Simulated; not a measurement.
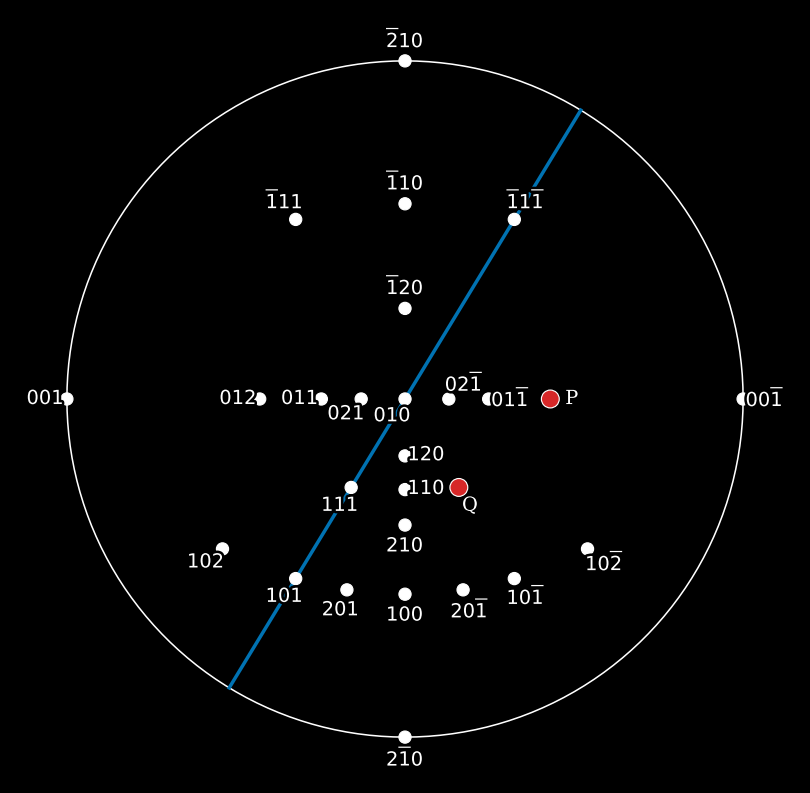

Crystal: AlP, the input geometry of an electronic-structure calculation (not necessarily at equilibrium); the starting structure was generated, so it need not be a known form of this composition. Stereographic projection of plane normals (upper hemisphere) centred on (0 1 0). The drawing is computed from the coordinates (standard cell, symmetry found to 0.002 Å).

a = 3.867 Å, b = 3.867 Å, c = 6.352 Å, α = 90.00°, β = 90.00°, γ = 120.00°.

**Index the poles marked P, Q.**

P is (0 1 −2), in four indices (0 1 −1 −2), 46.5° from the centre; Q is (1 1 −1), in four indices (1 1 −2 −1), 34.1° from the centre.

**Which zone does the coloured great circle trace?**

The zone [1 0 −1]: its poles satisfy h − l = 0.

**What is the angle between the normals of (1 0 −1) and (1 0 1), and what are their d_hkl = 1/|g|?**

55.6°; d = 2.962 Å and 2.962 Å.
